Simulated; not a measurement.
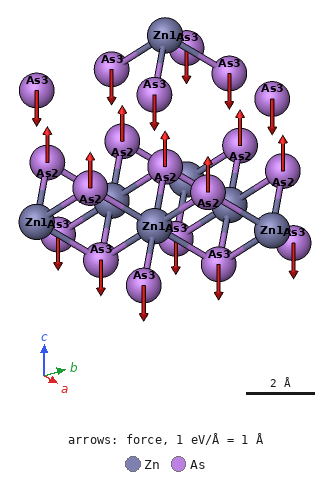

Starting geometry of solid ZnAs2 (built on the cadmium chloride_166 type) (coarse preliminary run) with the computed forces as red arrows. The picture is a ball-and-stick view of the atoms within 5.0 Å of the atom that moves most (axes of the conventional cell (3 times the calculation's cell)), seen slightly off an axis. Lengths and directions refer to the drawn axes.

Case: cadmium chloride type (R-3m, No. 166).

The calculation used DFT r2SCAN, scalar-relativistic, plane waves, PAW. Set-up: plane-wave cutoff 500 eV; k-point mesh 6 × 6 × 6; occupations gaussian; smearing width 0.1 eV; no spin polarisation; cell and atoms relaxed; force threshold 0.04 eV/Å; at most 70 steps.

Question: What follows when this structure is relaxed?

Answer: It isn't relaxed: the largest force vector, on As atoms, is 1.11 eV/Å. The atoms end up moving mostly along the starting forces (cosine between the two patterns 1.00). The largest moves relative to the cell, 0.46 Å, are those of As2 and As3. As2 goes along +c. Zn stays in place. Cell: a = b 3.531 → 3.624 Å (+2.6 %), c 15.998 → 15.245 Å (−4.7 %). Volume +0.3 %. Near-neighbour distances that change, for instance: As2–As3 3.357 → 2.653 Å, Zn1–As2 2.436 → 2.712 Å. New bonds form: As2–As3 (3.36 → 2.65 Å). Among the angles between lasting bonds that change: As2–Zn1–As3 87.1° → 96.2°, As2–Zn1–As2 92.9° → 83.8°, Zn1–As3–Zn1 92.9° → 83.8°. The space group stays R-3m (No. 166). The energy falls by 271 meV per atom in 10 accepted moves (11 points after the start). The largest force component goes from 1.1 to 0.015 eV/Å. Pressure: 6.60 GPa at the start and −0.12 GPa at the end. The SCF was repeated once at an unchanged geometry on a basis and grid sized afresh for the cell, which shifted the energy by less than 0.05 meV per atom at most.

Run time: the r2SCAN cell relaxation behind this (3 atoms in its input) needed 1.9 min on one thread of Arm Neoverse V2, with a peak memory of 0.51 GiB. Command: `dft run input.yaml --threads 1 --pin off --max-ram 2560MiB --backend cpu --events-out ev --progress --plain --runs-dir out`. The host was shared, and the program was a development build.
